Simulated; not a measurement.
**Bi chain started as a dimerised line: period, moment and channels by functional**

Aim: how far do the period, the moment and the conductance of the Bi chain started as a dimerised line depend on the functional, the datasets and spin-orbit coupling, and at what cost?

Main program and level: unnamed code; DFT PBE, plane waves, PAW; relaxation of a chain's period, in the first sound run; inputs show where later runs differ.

## 1. Set-up

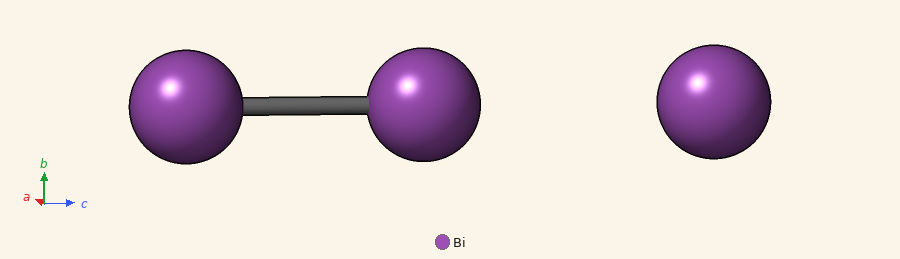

Start, viewed from the side, with the c axis across the page; bismuth purple. Bonds to atoms that aren't drawn are left out. Some periodic images of atoms are drawn too.

The cell holds 2 atoms: 2 Bi. Cell: a = 7.500 Å, b = 7.500 Å, c = 5.624 Å, α = 90.0°, β = 90.0°, γ = 90.0°. Vacuum lies along a and b. The structure's axis is c.

## 2. The relaxed wire, level PBE, cutoff 420 eV

Band widths follow the bond lengths, so the chain is relaxed first. The atoms and the third cell vector are free; the box across stays fixed as vacuum. Moments are seeded so that a magnetic state can form if it lies lower. A Fermi-Dirac smearing is set since the result may be a metal. The pressure printed is a third of the stress's trace over the whole box, vacuum included; only the stress along the axis is relaxed.

input.yaml reads:

```yaml
crystal:
  lattice:
    - [7.5, 0.0, 0.0]
    - [0.0, 7.5, 0.0]
    - [0.0, 0.0, 5.624]
  atoms:
    - { symbol: Bi, position: [0.5, 0.5, 0.0], spin: 0.5 }
    - { symbol: Bi, position: [0.5, 0.5, 0.45], spin: 0.5 }
magnetization:
  spin_polarized: true
kpoints:
  mp_grid: { grid: [1, 1, 15] }
scf:
  occupations: { method: fermi_dirac, width: 0.05 }
hamiltonian:
  xc: pbe
relax:
  cell: { fix: [a, b, alpha, beta, gamma] }
  max_steps: 60
```

The run is started by

```console
$ dft run input.yaml --threads 4 --pin off --max-ram 8192MiB --backend cpu --events-out ev --progress --plain --runs-dir out
```

Numbers of over 12 decimals in the logs are rounded to 6 here.

The program printed:

```text
Engine: dft, aarch64-unknown-linux-gnu
Pseudopotentials: kind: paw
Pseudopotential: Bi, paw, valence charge 15, recommended cutoff 420 eV (normal), Bi.paw
Functional definition: PBE
  parameter kappa = 0.804
  parameter beta = 0.066725
  exchange = pbe_x(kappa = kappa, mu = beta*pi^2/3)
  correlation = pbe_c(beta = beta)
Crystal: 2 atoms, lattice volume = 316.350 Å³
Basis set: ecut = 420 eV, 6211 PW (Γ), exchange–correlation on 108×108×80 points (8 copies of the dense FFT grid, shifted against one another)
Bands: 20, of which v1, the nominal top of the filled ones, is band 15 counted from 1 (14 counted from 0)
Symmetry: 16 space group operations
Space group: P4/mmm (ITA 123), of the structure as read, at distance tolerance 6.8e-5 Å
Magnetic group: BNS 123.339 (UNI 999), of the structure as read, at distance tolerance 6.8e-5 Å
k-points: 8 of 15
Non-local potential: Bi, projectors of the file, l = 0: 2, l = 1: 2, l = 2: 2, l = 3: 2
PAW form: soft (Blöchl's): semilocal exchange-correlation on the pseudo side does not see the compensation charge
PAW one-centre angular grid: Bi, 590 points (default); XC on 64 Gauss nodes
Initial density: superposition of atomic densities (neutral atoms: chi_scale 0, normalization atom)
Starting moments: Σ|m| = 1 μB on 2 of 2 sites
Initial wavefunctions: pseudopotential atomic-orbital guess
Functional: x = pbe(κ = 0.804, μ = 0.219515), c = pbe(β = 0.066725)
iter 1 solved again at ethr=1.48e-3 eV; its pass at ethr=3.10e-3 eV (dr2=4.44e-1 eV) is discarded
SCF iter   1: F=—  HF=-24790.479272 eV  |F-HF|=—  |Δ(HF+E_count)|=         —  Δρ=9.16e-3 (↑9.16e-3 ↓8.86e-3)  dr2=4.51e-1  dr2_m=1.87e-1  M=0.177 μB ∫|m|=0.179 μB  β_m=0.30  ethr=1.48e-3  ⟨swp⟩=1.0  Hψ=2218  notcnv=0
preconditioner: auto → Resta (q_TF=auto, 1.842 Å⁻¹)  ε∞=2.0  [insulator: Δε(μ)=0.131 eV  Ē_g=5.363 eV  σ=0.050 eV  W_gap=0.57  n_scr=30 (ndim 8)  ℏωp=5.4 eV  f_vac=0.614  D(μ)=2.30/eV (n_scr^D=6)  ε∞_Penn≈2.0  vacuum switching on, ρ_ref=2.1e-3 e/Å³]
spin=Collinear: Resta preconditioning applied to the charge; magnetization (m = ρ↑ − ρ↓) channel mixes plain (no charge-response kernel on spin).
SCF iter   2: F=—  HF=-24790.402273 eV  |F-HF|=—  |Δ(HF+E_count)|=   7.70e-2  Δρ=6.41e-3 (↑6.41e-3 ↓5.98e-3)  dr2=1.74e-1  dr2_m=9.20e-2  M=0.183 μB ∫|m|=0.185 μB  β_m=0.30  ethr=1.48e-3  ⟨swp⟩=2.1  Hψ=369  notcnv=0
preconditioner: auto → LDOS  [metal: Δε(μ)=0.105 eV  Ē_g=5.395 eV  σ=0.050 eV  W_gap=0.48  n_scr=30 (ndim 8)  ℏωp=5.4 eV  f_vac=0.616  D(μ)=2.89/eV (n_scr^D=10)]
spin=Collinear: LDOS preconditioning applied to the charge; magnetization (m = ρ↑ − ρ↓) channel mixes plain (no charge-response kernel on spin).
SCF iter   3: F=—  HF=-24790.364800 eV  |F-HF|=—  |Δ(HF+E_count)|=   3.75e-2  Δρ=4.16e-3 (↑4.16e-3 ↓3.81e-3)  dr2=1.07e-2  dr2_m=4.47e-2  M=0.193 μB ∫|m|=0.194 μB  β_m=0.30  ethr=5.79e-4  ⟨swp⟩=3.1  Hψ=521  notcnv=0
SCF iter   4: F=—  HF=-24790.369850 eV  |F-HF|=—  |Δ(HF+E_count)|=   5.05e-3  Δρ=2.85e-3 (↑2.80e-3 ↓2.85e-3)  dr2=5.82e-3  dr2_m=2.25e-2  M=0.181 μB ∫|m|=0.182 μB  β_m=0.30  ethr=3.57e-5  ⟨swp⟩=2.0  Hψ=738  notcnv=0
SCF iter   5: F=—  HF=-24790.372030 eV  |F-HF|=—  |Δ(HF+E_count)|=   2.18e-3  Δρ=2.06e-3 (↑1.98e-3 ↓2.06e-3)  dr2=1.37e-3  dr2_m=1.15e-2  M=0.161 μB ∫|m|=0.162 μB  β_m=0.30  ethr=1.94e-5  ⟨swp⟩=2.0  Hψ=468  notcnv=0
SCF iter   6: F=—  HF=-24790.373442 eV  |F-HF|=—  |Δ(HF+E_count)|=   1.41e-3  Δρ=1.43e-3 (↑1.43e-3 ↓1.41e-3)  dr2=4.49e-5  dr2_m=5.85e-3  M=0.150 μB ∫|m|=0.151 μB  β_m=0.30  ethr=4.55e-6  ⟨swp⟩=2.0  Hψ=396  notcnv=0
SCF iter   7: F=—  HF=-24790.374165 eV  |F-HF|=—  |Δ(HF+E_count)|=   7.23e-4  Δρ=1.02e-3 (↑1.02e-3 ↓1.02e-3)  dr2=1.02e-5  dr2_m=3.01e-3  M=0.138 μB ∫|m|=0.140 μB  β_m=0.30  ethr=1.50e-7  ⟨swp⟩=2.6  Hψ=562  notcnv=0
Mixer restart at iter 7: flushing history
spin-set hold released at iteration 7 (site moments contracting): the magnetisation degrees of freedom join the quasi-Newton model from the next iteration; the mixer history was flushed
SCF iter   8: F=—  HF=-24790.374645 eV  |F-HF|=—  |Δ(HF+E_count)|=   4.80e-4  Δρ=7.36e-4 (↑7.36e-4 ↓7.36e-4)  dr2=5.82e-6  dr2_m=1.57e-3  M=0.128 μB ∫|m|=0.129 μB  β_m=0.65  ethr=3.41e-8  ⟨swp⟩=2.0  Hψ=393  notcnv=0
SCF iter   9: F=—  HF=-24790.375391 eV  |F-HF|=—  |Δ(HF+E_count)|=   7.46e-4  Δρ=1.01e-4 (↑1.01e-4 ↓9.88e-5)  dr2=5.22e-7  dr2_m=2.88e-5  M=0.086 μB ∫|m|=0.088 μB  β_m=0.82  ethr=1.94e-8  ⟨swp⟩=3.4  Hψ=617  notcnv=0
SCF iter  10: F=—  HF=-24790.375541 eV  |F-HF|=—  |Δ(HF+E_count)|=   1.50e-4  Δρ=7.38e-5 (↑7.38e-5 ↓7.28e-5)  dr2=4.47e-7  dr2_m=1.55e-5  M=0.067 μB ∫|m|=0.068 μB  β_m=0.91  ethr=1.74e-9  ⟨swp⟩=3.4  Hψ=741  notcnv=0
SCF iter  11: F=—  HF=-24790.375715 eV  |F-HF|=—  |Δ(HF+E_count)|=   1.75e-4  Δρ=2.35e-5 (↑2.35e-5 ↓1.83e-5)  dr2=4.05e-6  dr2_m=8.44e-7  M=0.018 μB ∫|m|=0.018 μB  β_m=0.78  ethr=1.49e-9  ⟨swp⟩=4.0  Hψ=860  notcnv=0
SCF iter  12: F=—  HF=-24790.375722 eV  |F-HF|=—  |Δ(HF+E_count)|=   6.78e-6  Δρ=1.22e-5 (↑1.22e-5 ↓1.06e-5)  dr2=1.00e-7  dr2_m=3.55e-7  M=0.011 μB ∫|m|=0.011 μB  β_m=0.89  ethr=3.33e-10  ⟨swp⟩=4.0  Hψ=1526  notcnv=0
SCF iter  13: F=—  HF=-24790.375728 eV  |F-HF|=—  |Δ(HF+E_count)|=   6.02e-6  Δρ=2.76e-6 (↑1.74e-6 ↓2.76e-6)  dr2=2.20e-8  dr2_m=1.14e-8  M=0.000 μB ∫|m|=0.000 μB  β_m=0.93  ethr=3.33e-10  ⟨swp⟩=6.1  Hψ=1281  notcnv=0
SCF iter  14: F=—  HF=-24790.375728 eV  |F-HF|=—  |Δ(HF+E_count)|=   3.89e-8  Δρ=1.05e-6 (↑1.05e-6 ↓5.03e-7)  dr2=3.20e-9  dr2_m=1.43e-9  M=0.000 μB ∫|m|=0.000 μB  β_m=0.91  ethr=7.34e-11  ⟨swp⟩=4.4  Hψ=960  notcnv=0
SCF iter  15: F=—  HF=-24790.375728 eV  |F-HF|=—  |Δ(HF+E_count)|=   6.27e-9  Δρ=2.49e-7 (↑1.64e-7 ↓2.49e-7)  dr2=1.81e-10  dr2_m=8.96e-11  M=-0.000 μB ∫|m|=0.000 μB  β_m=0.96  ethr=1.07e-11  ⟨swp⟩=3.7  Hψ=906  notcnv=0
SCF iter  16: F=-24790.375728 eV  HF=-24790.375728 eV  |F-HF|=7.28e-12  |Δ(HF+E_count)|=  4.22e-10  Δρ=5.56e-8 (↑5.14e-8 ↓5.56e-8)  dr2=2.85e-11  dr2_m=1.83e-12  M=0.000 μB ∫|m|=0.000 μB  ethr=1.00e-12  ⟨swp⟩=3.0  Hψ=663  notcnv=0
WARN: the starting moments were not kept: the SCF closed with an absolute magnetisation of 1.4e-5 μB, where they sum to 1 μB in size (2 sites). That is at most 0.1 of that sum. Measured as dr2_m measures the in/out step, that magnetisation stands 8.6e-12 eV from none, at or under the dr2_threshold of 1.0e-7 eV: it is no larger than a step whose dr2_m would equal this threshold. The system may hold no moment; this SCF [...]
SCF 1 converged in 16 iterations: F = -24790.375728 eV  dr2 = 2.85e-11
[...]
iter 6 did not close the SCF: its close was put off for a magnetic moment that had not settled (scf_convergence_deferred on its scf_iter line)
SCF iter   6: F=-24790.731261 eV  HF=-24790.731261 eV  |F-HF|=1.75e-9  |Δ(HF+E_count)|=   9.28e-8  Δρ=1.21e-6 (↑1.21e-6 ↓1.06e-6)  dr2=1.56e-8  dr2_m=7.52e-10  M=-0.000 μB ∫|m|=0.000 μB  β_m=0.78  ethr=6.67e-10  ⟨swp⟩=5.1  Hψ=1132  notcnv=0
SCF iter   7: F=-24790.731261 eV  HF=-24790.731261 eV  |F-HF|=0.00e0  |Δ(HF+E_count)|=   5.38e-9  Δρ=4.09e-7 (↑4.09e-7 ↓3.24e-7)  dr2=1.38e-9  dr2_m=4.82e-11  M=0.000 μB ∫|m|=0.000 μB  ethr=5.19e-11  ⟨swp⟩=1.8  Hψ=967  notcnv=0
the starting moments were not kept: the SCF closed with an absolute magnetisation of 1.2e-5 μB, where they sum to 1 μB in size (2 sites). That is at most 0.1 of that sum. Measured as dr2_m measures the in/out step, that magnetisation stands 5.2e-12 eV from none, at or under the dr2_threshold of 2.0e-7 eV: it is no larger than a step whose dr2_m would equal this threshold.
SCF 3 converged in 7 iterations: F = -24790.731261 eV  dr2 = 1.38e-9
relax step   3: F+E_penalty+E_count = -24790.73126096 eV  Δ(F+E_penalty+E_count) = -6.370e-4 eV  max|allowed force component| = 2.382e-1 eV/Å  Δτ_max = 0.0252 Å  P = +0.725 GPa  Ω = 314.159 Å³  energy of the carried Pulay correction = +9.487e-5 eV  fix = [a, b, alpha, beta, gamma]  (7 SCF iters, dr2 threshold 2.00e-7 eV, rejected (line search))
[...]
relax step   4: F+E_penalty+E_count = -24790.75874251 eV  Δ(F+E_penalty+E_count) = -2.812e-2 eV  max|allowed force component| = 1.686e-1 eV/Å  Δτ_max = 0.0171 Å  P = +0.048 GPa  Ω = 324.100 Å³  energy of the carried Pulay correction = -3.304e-4 eV  fix = [a, b, alpha, beta, gamma]  reactions: a +0.269, b +0.269 GPa  (9 SCF iters, accepted)
[...]
relax step   5: F+E_penalty+E_count = -24790.74463921 eV  Δ(F+E_penalty+E_count) = +1.410e-2 eV  max|allowed force component| = 3.543e-1 eV/Å  Δτ_max = 0.0449 Å  P = +0.550 GPa  Ω = 316.387 Å³  energy of the carried Pulay correction = -1.588e-6 eV  fix = [a, b, alpha, beta, gamma]  (8 SCF iters, dr2 threshold 2.00e-7 eV, rejected (line search))
[...]
relax step   6: F+E_penalty+E_count = -24790.76721455 eV  Δ(F+E_penalty+E_count) = -8.472e-3 eV  max|allowed force component| = 1.955e-3 eV/Å  Δτ_max = 0.0217 Å  P = +0.169 GPa  Ω = 321.342 Å³  energy of the carried Pulay correction = -2.137e-4 eV  fix = [a, b, alpha, beta, gamma]  reactions: a +0.270, b +0.270 GPa  (9 SCF iters, accepted)
Initial wavefunctions: pseudopotential atomic-orbital guess (no wavefunctions were taken with the density)
iter 1 solved again at ethr=7.73e-8 eV; its pass at ethr=3.10e-3 eV (dr2=2.32e-5 eV) is discarded
SCF iter   1: F=—  HF=-24790.766416 eV  |F-HF|=—  |Δ(HF+E_count)|=         —  Δρ=2.77e-5 (↑2.77e-5 ↓2.77e-5)  dr2=2.90e-7  dr2_m=1.17e-13  M=-0.000 μB ∫|m|=0.000 μB  β_m=0.30  ethr=7.73e-8  ⟨swp⟩=4.0  Hψ=2690  notcnv=0
preconditioner: auto → Resta (q_TF=auto, 1.838 Å⁻¹)  ε∞=2.1  [insulator: Δε(μ)=0.317 eV  Ē_g=5.288 eV  σ=0.050 eV  W_gap=0.92  n_scr=30 (ndim 8)  ℏωp=5.5 eV  f_vac=0.627  D(μ)=0.88/eV (n_scr^D=0)  ε∞_Penn≈2.1  vacuum switching on, ρ_ref=2.0e-3 e/Å³]
spin=Collinear: Resta preconditioning applied to the charge; magnetization (m = ρ↑ − ρ↓) channel mixes plain (no charge-response kernel on spin).
SCF iter   2: F=—  HF=-24790.766823 eV  |F-HF|=—  |Δ(HF+E_count)|=   4.07e-4  Δρ=1.94e-5 (↑1.94e-5 ↓1.94e-5)  dr2=1.35e-7  dr2_m=5.97e-14  M=0.000 μB ∫|m|=0.000 μB  β_m=0.61  ethr=9.68e-10  ⟨swp⟩=3.0  Hψ=599  notcnv=0
SCF iter   3: F=—  HF=-24790.767415 eV  |F-HF|=—  |Δ(HF+E_count)|=   5.92e-4  Δρ=1.03e-6 (↑1.03e-6 ↓1.03e-6)  dr2=8.75e-10  dr2_m=2.75e-13  M=-0.000 μB ∫|m|=0.000 μB  β_m=0.68  ethr=4.50e-10  ⟨swp⟩=3.0  Hψ=442  notcnv=0
SCF iter   4: F=—  HF=-24790.767443 eV  |F-HF|=—  |Δ(HF+E_count)|=   2.79e-5  Δρ=1.02e-7 (↑9.67e-8 ↓1.02e-7)  dr2=1.84e-10  dr2_m=9.37e-14  M=0.000 μB ∫|m|=0.000 μB  β_m=0.72  ethr=2.92e-12  ⟨swp⟩=4.0  Hψ=684  notcnv=0
SCF iter   5: F=—  HF=-24790.767443 eV  |F-HF|=—  |Δ(HF+E_count)|=  6.69e-10  Δρ=3.65e-8 (↑3.65e-8 ↓3.58e-8)  dr2=2.14e-11  dr2_m=1.36e-14  M=0.000 μB ∫|m|=0.000 μB  β_m=0.81  ethr=1.00e-12  ⟨swp⟩=3.0  Hψ=574  notcnv=0
SCF iter   6: F=-24790.767443 eV  HF=-24790.767443 eV  |F-HF|=2.18e-11  |Δ(HF+E_count)|=  6.55e-10  Δρ=1.13e-8 (↑1.04e-8 ↓1.13e-8)  dr2=2.17e-12  dr2_m=1.55e-15  M=-0.000 μB ∫|m|=0.000 μB  ethr=1.00e-12  ⟨swp⟩=6.2  Hψ=1270  notcnv=0
the starting moments were not kept: the SCF closed with an absolute magnetisation of 1.3e-8 μB, where they sum to 1 μB in size (2 sites). That is at most 0.1 of that sum. Measured as dr2_m measures the in/out step, that magnetisation stands 7.5e-18 eV from none, at or under the dr2_threshold of 2.0e-11 eV: it is no larger than a step whose dr2_m would equal this threshold.
SCF 7 converged in 6 iterations: F = -24790.767443 eV  dr2 = 2.17e-12
relax step   7: F+E_penalty+E_count = -24790.76744285 eV  Δ(F+E_penalty+E_count) = -2.283e-4 eV  max|allowed force component| = 1.955e-3 eV/Å  Δτ_max = 0.0000 Å  P = +0.168 GPa  Ω = 321.342 Å³  fix = [a, b, alpha, beta, gamma]  reactions: a +0.269, b +0.269 GPa  stress off target by 3.53e-2 GPa on what of the cell is left free  SCF on the basis re-selected at this cell (its energy is not comparable with the rows above)  (6 SCF iters)
basis re-selected at this cell: Δ(F+E_penalty+E_count) = -2.283e-4 eV, ΔP = -0.001 GPa vs the last step (what re-selecting the basis moved, of the pressure what is left beyond the Pulay correction that the steps carried, after the strain that the cell walked since its last selection, with what the two solves' SCF thresholds leave and, on support functions, any second-order correction that the steps lacked; it is no m [...]
SCF converged after 6 iterations
Magnetization: -0.0000 μB (15.0000 up, 15.0000 down)
Absolute magnetization: 0.0000 μB (∫|ρ↑−ρ↓|, with the PAW one-centre terms)
Spin contamination: 0.0000 ħ² per cell (⟨S²⟩ above its minimum at these occupations)
Per-site moments (μB) at R_I (Å): [(2.552083695519332e-11, 1.178097), (2.552083624993203e-11, 1.178097)]
Free energy (F): -24790.767443 eV
Harris-Foulkes:  -24790.767443 eV  (|F-HF|=2.18e-11)
Internal energy: -24790.757526 eV  (E = F + TS)
E sigma→0 (E₀):  -24790.762485 eV
Entropy (-TS):   -0.009917 eV (-4.958 meV/atom)
Fermi energy:    -1.399624 eV
--- Per-component energies (eV) ---
  E_band       = -543.818888
  E_kinetic    = 603.309029
  E_local      = -6271.815492  (includes V_loc(G=0)·N_el)
  E_nonlocal   = 1118.471184
  E_hartree    = 2431.417627
  E_xc         = -299.489187
  E_vxc        = -284.255697  (∫ρ·V_xc dr)
  E_paw        = -21326.587552  (= ΣΔE_a)
  E_vpaw       = -572.362281  (= ΣTr[D̂ρ^β])
  E_aug_tail   = -0.000873  (compensation charges beyond the density's cutoff)
  E_ewald      = -1046.062262
  E_smearing   = -0.009917  (= −TS)
  E_closure    = 0.000000  (closes the sum)
  Σ components = -24790.767443   (vs F -24790.767443, Δ=0.00e0)
--- Forces (eV/Å), atoms counted from 1 ---
  atom   1  Bi     0.00000000     0.00000000     0.00195455
  atom   2  Bi     0.00000000     0.00000000    -0.00195455
  max |Σ_I F_I| component: 0.00e0 eV/Å
--- Stress (GPa, compression-positive) ---
        0.269451       0.000000       0.000000
        0.000000       0.269451       0.000000
        0.000000       0.000000      -0.035342
  P = ⅓ Tr σ = 0.1679 GPa (1.679 kbar)
--- Relaxed structure (6 steps of the walk, 4 accepted, 1 SCFs on fresh bases) ---
  F+E_penalty+E_count = -24790.76744285 eV   max|allowed force component| = 1.955e-3 eV/Å   (the final SCF, on the basis selected at the relaxed cell)
  cell:  # Å, volume = 321.3419 Å³
    - [7.5, 0.0, 0.0]
    - [0.0, 7.5, 0.0]
    - [0.0, 0.0, 5.712745]
  atoms:
    - { symbol: Bi, position: [0.5, 0.5, -0.025033] }
    - { symbol: Bi, position: [0.5, 0.5, 0.475033] }
```

The job ended after 32 s (4 threads of Arm Neoverse V2, shared host; peak memory 0.58 GiB).

Relaxation path:

```
step  energy less that of the first step (eV)  largest force component (eV/Å)  pressure (GPa)  volume (Å³)
   1                                   0.0000                          3.1032            1.70       316.35
   2                                  -0.3549                          0.0311           -0.10       329.98
   3                                  -0.3555                          0.2382            0.72       314.16
   4                                  -0.3830                          0.1686            0.05       324.10
   5                                  -0.3689                          0.3543            0.55       316.39
   6                                  -0.3915                          0.0020            0.17       321.34
  7*                                  -0.3917                          0.0020            0.17       321.34
```

Relaxation steps marked * repeat the geometry before them on a plane-wave basis chosen anew for their cell, so energy and pressure can jump there. Relaxation steps 3, 5 were tried and not accepted.

The run keeps the 16 symmetry operations that it works with, so distortions that break them were not tested.

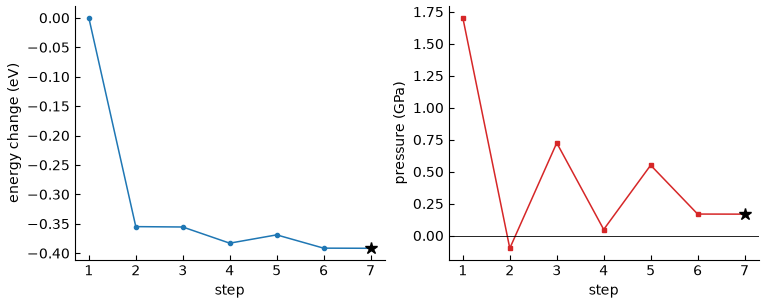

Energy and pressure along the relaxation. Stars mark steps on a basis chosen anew.

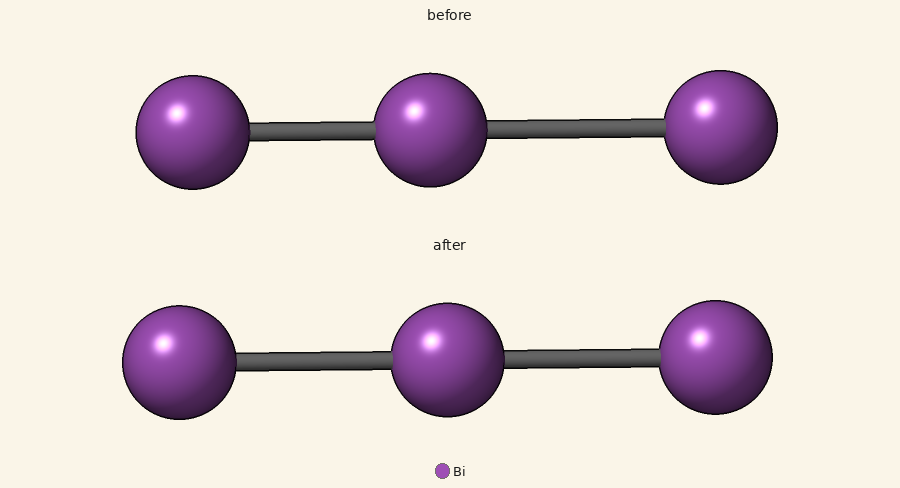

Before and after, at one scale.

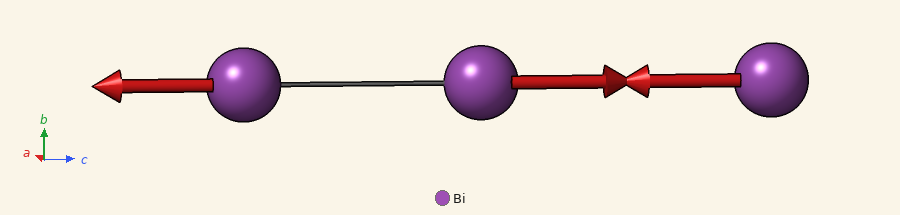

Displacements in the relaxation, exaggerated, measured against the changing cell; the longest in the cell stands for 0.14 Å. Bonds to atoms that aren't drawn are left out. Some periodic images of atoms are drawn too.

```
cell as run  before  after  change
      c (Å)   5.624  5.713  +1.6 %
```

The atoms that moved most (Å, along periodic axes as changes of fractional coordinates times the final cell, across vacuum about the mean position):

```
atom     dx     dy      dz  length
 Bi1  0.000  0.000  -0.143   0.143
 Bi2  0.000  0.000   0.143   0.143
```

Final coordinates:

```xyz
2
Lattice="7.5000 0.0000 0.0000 0.0000 7.5000 0.0000 0.0000 0.0000 5.7127" Properties=species:S:1:pos:R:3
Bi    3.7500    3.7500   -0.1430
Bi    3.7500    3.7500    2.7137
```

Numbers from this step:

```yaml
energy_at_zero_smearing: -24790.7625 eV
cell_length_along_the_wire: 5.713 Å
```

The cell's length comes to 5.713 Å with no moment. The two atoms stand evenly on a line, so the true period is half of it.

[end of part 1 of 4]

[Logs are printed without paths, hosts, clocks, repeated set-up lines and the standing remarks that a program may print on its own settings, such as how far it seeks lower states.]

[Hosts, paths, dates, database ids (printed as entryN), source tags and the programs' standing remarks are cut or masked in the printed files.]
